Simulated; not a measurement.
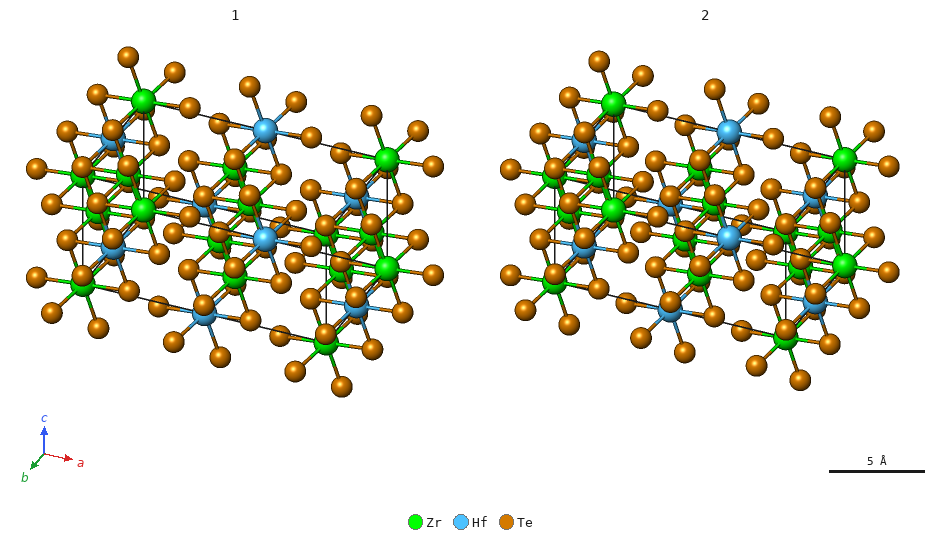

Two geometries of a crystal of HfZr$_{3}$Te$_{8}$ (a generated structure, set up in C2/m) (coarse preliminary run), drawn at one scale. One is the start of a relaxation, the other its converged end. A ball-and-stick model of the conventional cell (2 times the calculation's cell), seen from a free direction. Lengths and directions refer to the drawn axes.

Theory: DFT PBE, scalar-relativistic, plane waves, PAW. (plane-wave cutoff 420 eV; k-point mesh 4 × 4 × 4; occupations gaussian; smearing width 0.1 eV; no spin polarisation; cell and atoms relaxed; force threshold 0.04 eV/Å; at most 70 steps)

### Which of the two is the end point?

Structure 1 is the relaxed one. The largest moves relative to the cell, 0.017 Å, are those of Te atoms. Largest moves by element: Te 0.017 Å, Zr 0.003 Å. Hf stays in place. The volume changes by +11.5 %, with a 13.433 → 14.146 Å (+5.3 %), b 7.723 → 7.962 Å (+3.1 %), c 6.688 → 6.870 Å (+2.7 %). Near-neighbour distances that change, for instance: Te–Zr 2.804 → 2.919 Å, Hf–Te 2.804 → 2.900 Å. The space group stays C2/m (No. 12). After 3 accepted moves (5 points after the start) the energy has fallen by 79.6 meV per atom. Largest force component: 1.4 eV/Å at the start, 0.023 eV/Å at the end. The pressure goes from 7.97 to −0.07 GPa. The line search rejected the trial step at point 1 of the run, counted from 0. The SCF was repeated once at an unchanged geometry on a basis and grid sized afresh for the cell, which shifted the energy by 0.5 meV per atom at most.

Run time: the PBE cell relaxation behind this (12 atoms in its input) took 3.7 min on 4 threads of Intel Xeon at 2.5 GHz (Skylake/Cascade Lake), with a peak memory of 1.7 GiB. The command was `dft run input.yaml --threads 4 --pin off --max-ram 8192MiB --backend cpu --events-out ev --progress --plain --runs-dir out`. The host was shared, and the program was a development build.
